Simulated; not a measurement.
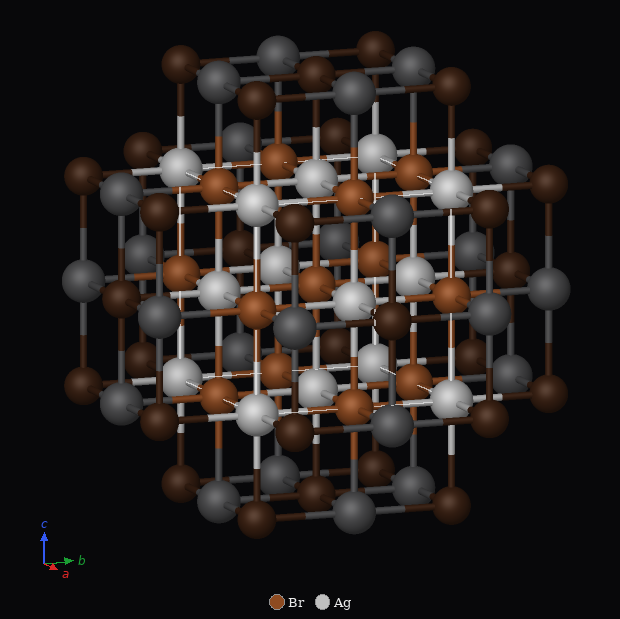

Structure drawing (ball-and-stick), viewed slightly off an axis. The parallelepiped is the drawn cell (a repeat of the simulation cell). The first bonded neighbours in the surrounding cells are also shown, in fainter colours.

AgBr, a = 5.728 Å, b = 5.728 Å, c = 5.846 Å, α = 90.00°, β = 90.00°, γ = 90.00°. Strictly the space group is I4/mmm (No. 139, within 0.01 Å). It is a distorted form of a face-centred cubic structure, space group Fm-3m (No. 225) within 0.25 Å: rock salt (NaCl type). It goes back to a structure type filled with these elements by a generator (whether the compound takes this form wasn't checked). The cell was then strained or its atoms displaced on purpose. A calculation with the program used it as input.

This one geometry was computed with an electronic-structure code (DFT, plane waves, PAW) at three levels of theory: HSE06, r2SCAN and PBE. It was relaxed with r2SCAN and then strained.

Q: How does the band gap change with the level of theory?

A: PBE: a gap of 0.61 eV, indirect; r2SCAN: a gap of 1.23 eV, indirect; HSE06: a gap of 1.96 eV, indirect.

Q: Collect the results in a table.

A:
| level | cutoff (eV) | k-mesh of the run's cell | gap (eV) | pressure (GPa) |
| --- | --- | --- | --- | --- |
| HSE06 | 420 | 6×6×6 | 1.96 | 1.4 |
| r2SCAN | 500 | 8×8×8 | 1.23 | 0.5 |
| PBE | 420 | 8×8×8 | 0.61 | 1.7 |

Gaps are taken on the k-mesh, the band path or extra points of each run.

Wall times with 2 atoms in the input: PBE single point, 1.4 s; r2SCAN single point, 3.6 s; HSE06 single point, 46 s. They ran on 2 threads (processor not recorded). Launch command: `dft run input.yaml --threads 2 --pin off --max-ram 2211MiB --backend cpu --events-out ev --progress --plain --runs-dir out`. This isn't a like-for-like benchmark. The program was a development build.
